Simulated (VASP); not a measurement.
# BaTiO3: what each functional gives, and what it costs, part 2 of 6

How does the gap of BaTiO3 depend on the functional? LASPH is on for some levels and off for others; the table marks which. The start is a cell from a database of measured crystal structures.

VASP 6.6.1, plane waves and PAW; the level of theory is named at each step.

So far, least gap on mesh and path (eV): step 2 (bands, level LDA, k 4×4×4) 1.67.

The database entry behind the starting cell differs from later determinations by our own check (c/a about 0.6 % short), so it need not match the best structure at ambient conditions.

## Step 3: Bands with PBEsol, k 4×4×4

This step: PBEsol; plane waves and PAW (Ba_sv, Ti_sv, O) (VASP 6.6.1).

PBEsol restores the gradient expansion of exchange and is tuned for the cells of solids.

Contents of INCAR:

```
SYSTEM = BaTiO3
PREC = Accurate
ENCUT = 520
EDIFF = 1E-06
NELM = 100
ISMEAR = 0
SIGMA = 0.02
LREAL = .FALSE.
ALGO = Normal
GGA = PS
NBANDS = 35
LORBIT = 11
LWAVE = .FALSE.
LCHARG = .FALSE.
KPAR = 8
```

Contents of POSCAR:

```
BaTiO3
1.0
    3.9998000000      0.0000000000      0.0000000000
    0.0000000000      3.9998000000      0.0000000000
    0.0000000000      0.0000000000      4.0180000000
Ba Ti O
1 1 3
Direct
    0.0000000000      0.0000000000      0.0000000000
    0.5000000000      0.5000000000      0.4900000000
    0.5000000000      0.5000000000      0.0190000000
    0.5000000000      0.0000000000      0.5170000000
    0.0000000000      0.5000000000      0.5170000000
```

Contents of KPOINTS:

```
Automatic mesh
0
Gamma
4 4 4
0 0 0
```

Contents of KPOINTS_OPT:

```
Line mode
16
Line-mode
Reciprocal
  0.00000000   0.00000000   0.00000000 GAMMA
  0.00000000   0.50000000   0.00000000 X

  0.00000000   0.50000000   0.00000000 X
  0.50000000   0.50000000   0.00000000 M

  0.50000000   0.50000000   0.00000000 M
  0.00000000   0.00000000   0.00000000 GAMMA

  0.00000000   0.00000000   0.00000000 GAMMA
  0.00000000   0.00000000   0.50000000 Z

  0.00000000   0.00000000   0.50000000 Z
  0.00000000   0.50000000   0.50000000 R

  0.00000000   0.50000000   0.50000000 R
  0.50000000   0.50000000   0.50000000 A

  0.50000000   0.50000000   0.50000000 A
  0.00000000   0.00000000   0.50000000 Z

  0.00000000   0.50000000   0.00000000 X
  0.00000000   0.50000000   0.50000000 R

  0.50000000   0.50000000   0.00000000 M
  0.50000000   0.50000000   0.50000000 A
```

The projector-augmented-wave data sets are Ba_sv, Ti_sv and O (PBE family, release 64).

Command:

```console
mpirun -np 8 vasp_std
```

Numbers of over 12 decimals in the logs are rounded to 6 here.

The log of the run:

```text
[banner, memory and clock lines left out]
running    8 mpi-ranks, on    1 nodes
 distrk:  each k-point on    1 cores,    8 groups
 distr:  one band on    1 cores,    1 groups

 POSCAR found type information on POSCAR BaTiO
 POSCAR found :  3 types and       5 ions
 [... a notice as in an earlier step ...]

 [... a notice as in an earlier step ...]

 LDA part: xc-table for (Slater+PW92), standard interpolation
 POSCAR, INCAR and KPOINTS ok, starting setup
 FFT: planning ... GRIDC
 FFT: planning ... GRID_SOFT
 FFT: planning ... GRID
 WAVECAR not read
 entering main loop
       N       E                     dE             d eps       ncg     rms          rms(c)
DAV:   1     0.399066455760E+03    0.39907E+03   -0.19712E+04  1260   0.124E+03
DAV:   2    -0.972429273420E+01   -0.40879E+03   -0.37889E+03  1384   0.355E+02
DAV:   3    -0.505720012018E+02   -0.40848E+02   -0.40219E+02  1814   0.110E+02
DAV:   4    -0.522052766149E+02   -0.16333E+01   -0.16272E+01  1751   0.188E+01
DAV:   5    -0.522407192686E+02   -0.35443E-01   -0.35422E-01  1631   0.230E+00    0.227E+01
DAV:   6    -0.425692878063E+02    0.96714E+01   -0.27800E+01  1596   0.519E+01    0.100E+01
DAV:   7    -0.421615746787E+02    0.40771E+00   -0.57851E+00  1444   0.177E+01    0.690E+00
DAV:   8    -0.419867144717E+02    0.17486E+00   -0.85666E-01  1496   0.802E+00    0.244E+00
DAV:   9    -0.420335313073E+02   -0.46817E-01   -0.17594E-01  1672   0.251E+00    0.212E+00
DAV:  10    -0.419835063755E+02    0.50025E-01   -0.27872E-01  1369   0.465E+00    0.563E-01
DAV:  11    -0.419771423665E+02    0.63640E-02   -0.25211E-02  1453   0.145E+00    0.162E-01
DAV:  12    -0.419770991461E+02    0.43220E-04   -0.10679E-03  1588   0.243E-01    0.331E-02
DAV:  13    -0.419771217294E+02   -0.22583E-04   -0.69113E-05  1493   0.563E-02    0.137E-02
DAV:  14    -0.419771200575E+02    0.16719E-05   -0.83480E-06  1777   0.195E-02    0.105E-02
DAV:  15    -0.419771198919E+02    0.16553E-06   -0.21199E-06  1419   0.108E-02
   1 F= -.41977120E+02 E0= -.41977120E+02  d E =-.398336E-36
 Start KPOINTS_OPT (optional k-point list driver)
k-point batch [1-18\144]
       N       E                     dE             ncg
DAV:   1     0.348144171434E+03   -0.86915E+04     1260
DAV:   2    -0.649270900142E+04   -0.68409E+04     1391
DAV:   3    -0.716499009364E+04   -0.67228E+03     1724
DAV:   4    -0.718995715029E+04   -0.24967E+02     1752
DAV:   5    -0.719053523022E+04   -0.57808E+00     1471
DAV:   6    -0.719054831773E+04   -0.13088E-01     1575
DAV:   7    -0.719054876233E+04   -0.44460E-03     1524
DAV:   8    -0.719054877963E+04   -0.17304E-04     1377
DAV:   9    -0.719054878035E+04   -0.72210E-06     1194
[...]
k-point batch [127-144\144]
       N       E                     dE             ncg
DAV:   1     0.491181149921E+03   -0.25285E+05     1263
DAV:   2    -0.657135027153E+04   -0.70625E+04     1348
DAV:   3    -0.734324370751E+04   -0.77189E+03     1843
DAV:   4    -0.737692043840E+04   -0.33677E+02     1656
DAV:   5    -0.737783772332E+04   -0.91728E+00     1711
DAV:   6    -0.737785206155E+04   -0.14338E-01     1587
DAV:   7    -0.737785257713E+04   -0.51558E-03     1714
DAV:   8    -0.737785260240E+04   -0.25266E-04     1164
DAV:   9    -0.737785260335E+04   -0.95148E-06     1228
```

It took 24 s on 8 MPI ranks of Intel Xeon 6975P-C (Granite Rapids), shared host; peak memory 1.8 GiB; 3 min of CPU time.

From OUTCAR (step 3):

```text
The static configuration has the point symmetry C_4v.

 Found     18 irreducible k-points:

   NELECT =      40.0000    total number of electrons

 E-fermi :   3.8795

 k-point     1 :       0.0000    0.0000    0.0000
  band No.  band energies     occupation
    ...
     16       2.4595      2.00000
     17       2.5517      2.00000
     18       3.4030      2.00000
     19       3.4131      2.00000
     20       3.4131      2.00000
     21       5.4214      0.00000
     22       5.6437      0.00000
     23       5.6437      0.00000
     24       7.6930      0.00000
     25       7.7871      0.00000
    ...

 k-point     2 :       0.2500    0.0000    0.0000
  band No.  band energies     occupation
    ...
     16       2.0318      2.00000
     17       2.1340      2.00000
     18       2.4440      2.00000
     19       3.0238      2.00000
     20       3.1265      2.00000
     21       5.7076      0.00000
     22       6.4025      0.00000
     23       6.4180      0.00000
     24       7.7633      0.00000
     25       8.8808      0.00000
    ...

  Total       -0.9463689     -0.9463689     -0.5373742      0.0000000     -0.0000000      0.0000000
  in kB      -23.5876435    -23.5876435    -13.3937113      0.0000000     -0.0000000      0.0000000
  external PRESSURE =     -20.1896661 kB  Pullay stress =       0.0000000 kB

 POSITION                                       TOTAL-FORCE (eV/Angst)
 -----------------------------------------------------------------------------------
      0.00000      0.00000      0.00000         0.000000      0.000000      0.052342
      1.99990      1.99990      1.96882         0.000000      0.000000     -0.226978
      1.99990      1.99990      0.07634         0.000000     -0.000000      0.353483
      1.99990      0.00000      2.07731         0.000000      0.000000     -0.089424
      0.00000      1.99990      2.07731        -0.000000      0.000000     -0.089424
 -----------------------------------------------------------------------------------
    total drift:                                0.000000      0.000000     -0.000151

  FREE ENERGIE OF THE ION-ELECTRON SYSTEM (eV)
  ---------------------------------------------------
  free  energy   TOTEN  =       -41.9771198919 eV

  energy  without entropy=      -41.9771198919  energy(sigma->0) =      -41.97711989

 total charge
# of ion       s       p       d       tot
------------------------------------------
    1        2.003   5.633   0.336   7.973
    2        2.215   6.275   1.727  10.217
    3        1.561   3.447   0.000   5.008
    4        1.558   3.447   0.000   5.005
    5        1.558   3.447   0.000   5.005
--------------------------------------------------
tot          8.895  22.249   2.064  33.208

[... 8 parts as in an earlier step ...]

[... 5 further parts left out ...]
```

The PAW data sets were made with PBE, which is usual practice but a small mismatch for other functionals. At this level the cell is under a tension of 2.0 GPa, so at these settings it is away from equilibrium.

Numbers from this step:

```
free energy (TOTEN)               : -41.98 eV
Fermi energy                      : 3.880 eV
pressure                          : -2.019 GPa
least gap on mesh and path        : 1.715 eV
least direct gap on mesh and path : 2.008 eV
least direct gap at k             : 0, 0, 0
```

Electronic bands along the path, in eV, zero at the valence-band top; v1 is the highest filled band, c1 the lowest empty one:

```tsv
point	v4	v3	v2	v1	c1	c2	c3	c4
Γ	-1.15	-0.30	-0.29	-0.29	1.71	1.94	1.94	3.99
X	-1.86	-1.76	-0.96	-0.85	2.08	3.48	3.51	4.04
M	-1.78	-0.98	-0.98	-0.09	3.53	3.53	3.91	4.70
Γ	-1.15	-0.30	-0.29	-0.29	1.71	1.94	1.94	3.99
Z	-1.97	-1.97	-0.72	-0.72	1.88	3.54	3.54	3.99
R	-1.75	-0.91	-0.90	-0.17	3.50	3.55	3.90	4.82
A	-2.44	-0.08	-0.08	0.00	4.16	4.16	4.16	6.45
Z	-1.97	-1.97	-0.72	-0.72	1.88	3.54	3.54	3.99
jump to X	-1.86	-1.76	-0.96	-0.85	2.08	3.48	3.51	4.04
R	-1.75	-0.91	-0.90	-0.17	3.50	3.55	3.90	4.82
jump to M	-1.78	-0.98	-0.98	-0.09	3.53	3.53	3.91	4.70
A	-2.44	-0.08	-0.08	0.00	4.16	4.16	4.16	6.45
```

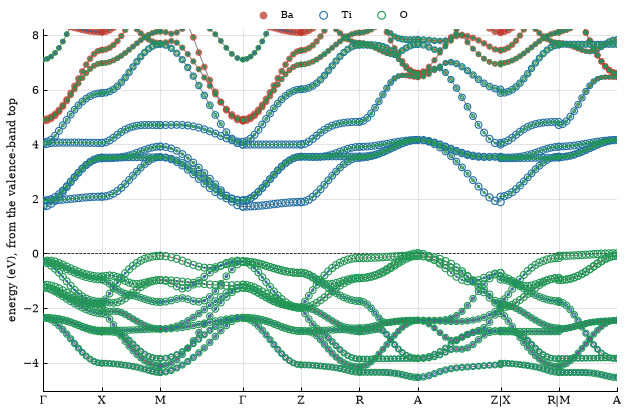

Electronic bands along the path; dots are coloured as in the legend, and their area grows with the weight.

Force by atom:

```tsv
atom	x (eV/Å)	y (eV/Å)	z (eV/Å)	size
Ba1	0.000	0.000	0.052	0.052
Ti2	0.000	0.000	-0.227	0.227
O3	0.000	0.000	0.353	0.353
O4	0.000	0.000	-0.089	0.089
O5	0.000	0.000	-0.089	0.089
```

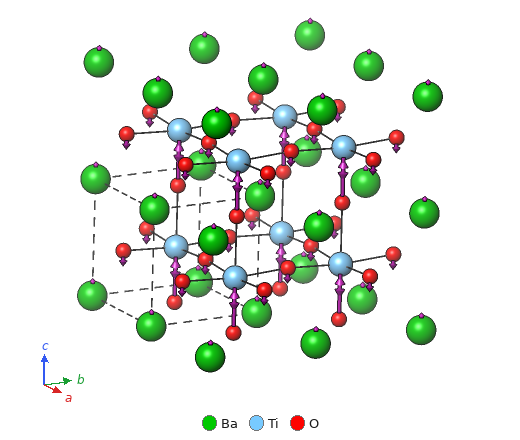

Force as arrows, the longest 0.353 eV/Å. 2×2×2 cells are drawn. Some periodic images of atoms are drawn too.

The gap is 1.71 eV, indirect, from A to Γ. Against LDA that is +0.05 eV; the cost is about the same.

## Step 4: Bands with PBE, k 4×4×4

This step: PBE; plane waves and PAW (Ba_sv, Ti_sv, O) (VASP 6.6.1).

PBE, the usual starting point, adds the gradient of the density.

Edit INCAR of step 3 so:

```diff
@@ -9,3 +9,3 @@
 ALGO = Normal
-GGA = PS
+GGA = PE
 NBANDS = 35
```

POSCAR is that of step 3.

KPOINTS is that of step 3.

KPOINTS_OPT is that of step 3.

Command:

```console
mpirun -np 8 vasp_std
```

The log of the run:

```text
[banner, memory and clock lines left out]
running    8 mpi-ranks, on    1 nodes
[...]
[... a notice as in an earlier step ...]

 LDA part: xc-table for (Slater+PW92), standard interpolation
 POSCAR, INCAR and KPOINTS ok, starting setup
[...]
entering main loop
       N       E                     dE             d eps       ncg     rms          rms(c)
DAV:   1     0.403175106623E+03    0.40318E+03   -0.19771E+04  1260   0.124E+03
DAV:   2    -0.805679608382E+01   -0.41123E+03   -0.38104E+03  1384   0.356E+02
DAV:   3    -0.492097722278E+02   -0.41153E+02   -0.40532E+02  1811   0.111E+02
DAV:   4    -0.508564309489E+02   -0.16467E+01   -0.16407E+01  1751   0.189E+01
[...]
DAV:  14    -0.399711952310E+02    0.51790E-04   -0.95583E-05  1721   0.774E-02    0.140E-02
DAV:  15    -0.399711903314E+02    0.48996E-05   -0.22562E-05  1671   0.378E-02    0.463E-03
DAV:  16    -0.399711903879E+02   -0.56526E-07   -0.15113E-06  1283   0.895E-03
   1 F= -.39971190E+02 E0= -.39971190E+02  d E =-.503009E-61
 Start KPOINTS_OPT (optional k-point list driver)
k-point batch [1-18\144]
       N       E                     dE             ncg
DAV:   1     0.446763418023E+03   -0.85929E+04     1260
DAV:   2    -0.642119201800E+04   -0.68680E+04     1388
DAV:   3    -0.709736067833E+04   -0.67617E+03     1724
DAV:   4    -0.712271568870E+04   -0.25355E+02     1760
DAV:   5    -0.712329898732E+04   -0.58330E+00     1463
DAV:   6    -0.712331325503E+04   -0.14268E-01     1567
DAV:   7    -0.712331375078E+04   -0.49575E-03     1508
DAV:   8    -0.712331377076E+04   -0.19978E-04     1385
DAV:   9    -0.712331377162E+04   -0.86739E-06     1239
[...]
k-point batch [127-144\144]
       N       E                     dE             ncg
DAV:   1     0.587457507473E+03   -0.25189E+05     1263
DAV:   2    -0.649978998042E+04   -0.70872E+04     1356
DAV:   3    -0.727448867465E+04   -0.77470E+03     1851
DAV:   4    -0.730868172617E+04   -0.34193E+02     1680
DAV:   5    -0.730962176619E+04   -0.94004E+00     1709
DAV:   6    -0.730963674422E+04   -0.14978E-01     1579
DAV:   7    -0.730963727213E+04   -0.52791E-03     1733
DAV:   8    -0.730963729467E+04   -0.22542E-04     1168
DAV:   9    -0.730963729563E+04   -0.96059E-06     1239
```

Elapsed: 28 s, on 8 MPI ranks; peak memory 1.7 GiB; 3.6 min of CPU time.

OUTCAR, selected parts (step 4):

```text
  Total        1.5691345      1.5691345      1.9710294      0.0000000      0.0000000      0.0000000
  in kB       39.1096804     39.1096804     49.1266545      0.0000000      0.0000000      0.0000000
  external PRESSURE =      42.4486718 kB  Pullay stress =       0.0000000 kB

 POSITION                                       TOTAL-FORCE (eV/Angst)
 -----------------------------------------------------------------------------------
      0.00000      0.00000      0.00000        -0.000000      0.000000      0.071943
      1.99990      1.99990      1.96882        -0.000000      0.000000     -0.195991
      1.99990      1.99990      0.07634        -0.000000     -0.000000      0.302338
      1.99990      0.00000      2.07731        -0.000000      0.000000     -0.089145
      0.00000      1.99990      2.07731         0.000000      0.000000     -0.089145
 -----------------------------------------------------------------------------------
    total drift:                                0.000000      0.000000      0.000065

  FREE ENERGIE OF THE ION-ELECTRON SYSTEM (eV)
  ---------------------------------------------------
  free  energy   TOTEN  =       -39.9711903879 eV

  energy  without entropy=      -39.9711903879  energy(sigma->0) =      -39.97119039

[... 2 parts as in an earlier step ...]

[... 1 further part left out ...]
[key lines of the parts left out:]
E-fermi :   4.0809
```

At this level the cell is under a pressure of 4.2 GPa, so at these settings it is away from equilibrium.

Electronic bands along the path, in eV, zero at the valence-band top; v1 is the highest filled band, c1 the lowest empty one:

```tsv
point	v4	v3	v2	v1	c1	c2	c3	c4
Γ	-1.14	-0.31	-0.29	-0.29	1.76	1.98	1.98	3.95
X	-1.83	-1.73	-0.95	-0.84	2.11	3.47	3.51	4.01
M	-1.77	-0.97	-0.97	-0.09	3.52	3.52	3.91	4.68
Γ	-1.14	-0.31	-0.29	-0.29	1.76	1.98	1.98	3.95
Z	-1.94	-1.94	-0.71	-0.71	1.92	3.54	3.54	3.96
R	-1.73	-0.91	-0.89	-0.17	3.49	3.55	3.90	4.79
A	-2.42	-0.08	-0.08	0.00	4.14	4.14	4.14	6.53
Z	-1.94	-1.94	-0.71	-0.71	1.92	3.54	3.54	3.96
jump to X	-1.83	-1.73	-0.95	-0.84	2.11	3.47	3.51	4.01
R	-1.73	-0.91	-0.89	-0.17	3.49	3.55	3.90	4.79
jump to M	-1.77	-0.97	-0.97	-0.09	3.52	3.52	3.91	4.68
A	-2.42	-0.08	-0.08	0.00	4.14	4.14	4.14	6.53
```

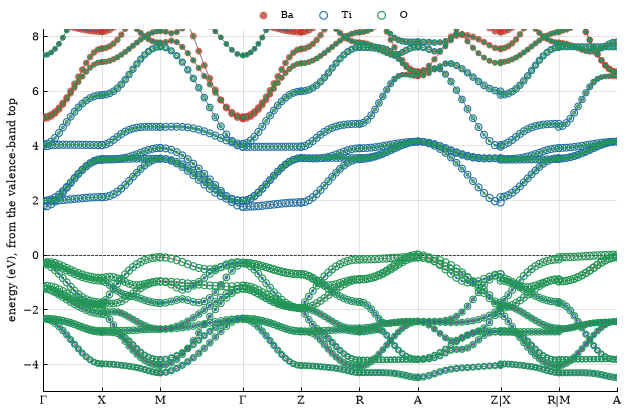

Electronic bands along the path; dots are coloured as in the legend, and their area grows with the weight.

The gap is 1.76 eV, indirect, from A to Γ. Against LDA that is +0.09 eV; the cost is about the same.

## Step 5: Bands with r2SCAN, k 4×4×4

This step: r2SCAN; plane waves and PAW (Ba_sv, Ti_sv, O) (VASP 6.6.1).

r2SCAN adds the kinetic-energy density, costs more than a GGA and is run with LASPH.

Edit INCAR of step 4 so:

```diff
@@ -9,3 +9,4 @@
 ALGO = Normal
-GGA = PE
+METAGGA = R2SCAN
+LASPH = .TRUE.
 NBANDS = 35
```

POSCAR is that of step 4.

KPOINTS is that of step 4.

KPOINTS_OPT is that of step 4.

Command:

```console
mpirun -np 8 vasp_std
```

The log of the run:

```text
[banner, memory and clock lines left out]
running    8 mpi-ranks, on    1 nodes
[...]
[... a notice as in an earlier step ...]

 [... a notice as in an earlier step ...]

 LDA part: xc-table for (None), standard interpolation
 POSCAR, INCAR and KPOINTS ok, starting setup
[...]
entering main loop
       N       E                     dE             d eps       ncg     rms          rms(c)
DAV:   1     0.371336097612E+03    0.37134E+03   -0.20195E+04  1260   0.127E+03
DAV:   2    -0.522095964327E+02   -0.42355E+03   -0.39331E+03  1371   0.366E+02
DAV:   3    -0.952967931192E+02   -0.43087E+02   -0.42422E+02  1835   0.114E+02
DAV:   4    -0.971523577827E+02   -0.18556E+01   -0.18460E+01  1783   0.198E+01
[...]
DAV:  15    -0.742347265339E+02    0.34651E-05   -0.47797E-06  1492   0.181E-02    0.756E-03
DAV:  16    -0.742347276111E+02   -0.10772E-05   -0.14130E-06  1260   0.899E-03    0.273E-03
DAV:  17    -0.742347276211E+02   -0.10021E-07   -0.58909E-07   729   0.542E-03
   1 F= -.74234728E+02 E0= -.74234728E+02  d E =-.112380E-13
 Start KPOINTS_OPT (optional k-point list driver)
k-point batch [1-18\144]
       N       E                     dE             ncg
DAV:   1     0.158208344344E+03   -0.88814E+04     1260
DAV:   2    -0.698983033706E+04   -0.71480E+04     1388
DAV:   3    -0.769028403063E+04   -0.70045E+03     1740
DAV:   4    -0.771574999681E+04   -0.25466E+02     1760
DAV:   5    -0.771638149453E+04   -0.63150E+00     1477
DAV:   6    -0.771639428606E+04   -0.12792E-01     1581
DAV:   7    -0.771639472505E+04   -0.43899E-03     1508
DAV:   8    -0.771639474269E+04   -0.17643E-04     1391
DAV:   9    -0.771639474348E+04   -0.78505E-06     1214
[...]
k-point batch [127-144\144]
       N       E                     dE             ncg
DAV:   1     0.302000724447E+03   -0.25474E+05     1263
DAV:   2    -0.706948957865E+04   -0.73715E+04     1356
DAV:   3    -0.786796004135E+04   -0.79847E+03     1830
DAV:   4    -0.790466738787E+04   -0.36707E+02     1669
[...]
DAV:   8    -0.790575006173E+04   -0.29566E-04     1210
DAV:   9    -0.790575006301E+04   -0.12807E-05     1198
DAV:  10    -0.790575006307E+04   -0.63151E-07     1006
```

Elapsed: 78 s, on 8 MPI ranks; peak memory 1.8 GiB.

OUTCAR, selected parts (step 5):

```text
  Total        0.3510333      0.3510333      0.7545923      0.0000000     -0.0000000      0.0000000
  in kB        8.7492819      8.7492819     18.8077334      0.0000000     -0.0000000      0.0000000
  external PRESSURE =      12.1020991 kB  Pullay stress =       0.0000000 kB

 POSITION                                       TOTAL-FORCE (eV/Angst)
 -----------------------------------------------------------------------------------
      0.00000      0.00000      0.00000         0.000000     -0.000000      0.084146
      1.99990      1.99990      1.96882        -0.000000      0.000000     -0.156130
      1.99990      1.99990      0.07634        -0.000000      0.000000      0.329745
      1.99990      0.00000      2.07731        -0.000000     -0.000000     -0.128880
      0.00000      1.99990      2.07731         0.000000     -0.000000     -0.128880
 -----------------------------------------------------------------------------------
    total drift:                                0.000000      0.000000     -0.002827

  FREE ENERGIE OF THE ION-ELECTRON SYSTEM (eV)
  ---------------------------------------------------
  free  energy   TOTEN  =       -74.2347276211 eV

  energy  without entropy=      -74.2347276211  energy(sigma->0) =      -74.23472762

[... 2 parts as in an earlier step ...]

[... 1 further part left out ...]
[key lines of the parts left out:]
E-fermi :   3.6453
```

Electronic bands along the path, in eV, zero at the valence-band top; v1 is the highest filled band, c1 the lowest empty one:

```tsv
point	v4	v3	v2	v1	c1	c2	c3	c4
Γ	-1.17	-0.32	-0.30	-0.30	2.15	2.36	2.36	4.23
X	-1.83	-1.73	-0.97	-0.88	2.49	3.84	3.88	4.29
M	-1.83	-0.99	-0.99	-0.09	3.89	3.89	4.31	5.02
Γ	-1.17	-0.32	-0.30	-0.30	2.15	2.36	2.36	4.23
Z	-1.95	-1.95	-0.74	-0.74	2.30	3.91	3.91	4.23
R	-1.78	-0.92	-0.91	-0.17	3.87	3.92	4.29	5.13
A	-2.44	-0.09	-0.09	0.00	4.53	4.53	4.54	7.18
Z	-1.95	-1.95	-0.74	-0.74	2.30	3.91	3.91	4.23
jump to X	-1.83	-1.73	-0.97	-0.88	2.49	3.84	3.88	4.29
R	-1.78	-0.92	-0.91	-0.17	3.87	3.92	4.29	5.13
jump to M	-1.83	-0.99	-0.99	-0.09	3.89	3.89	4.31	5.02
A	-2.44	-0.09	-0.09	0.00	4.53	4.53	4.54	7.18
```

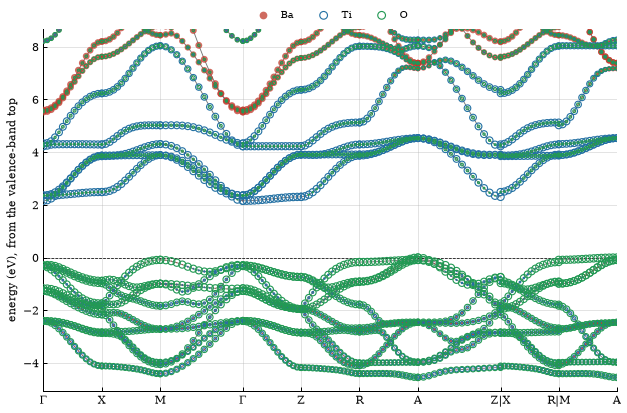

Electronic bands along the path; dots are coloured as in the legend, and their area grows with the weight.

The gap is 2.15 eV, indirect, from A to Γ. Against LDA that is +0.49 eV; this run took 2.6 times the core time.

(Continued in part 3 of 6.)

[Lines on the potential files, build, host, timing and source positions are cut from VASP's logs without a mark.]

[Logs are printed without paths, hosts, clocks, repeated set-up lines and the standing remarks that a program may print on its own settings, such as how far it seeks lower states.]

[Hosts, paths, dates, database ids (printed as entryN), source tags and the programs' standing remarks are cut or masked in the printed files.]

[A measured line is paired with the nearest computed mode of its activity, which favours agreement.]

[In band tables of VASP the shares of atoms and orbitals are scaled to a sum of 1 inside the atoms' spheres.]
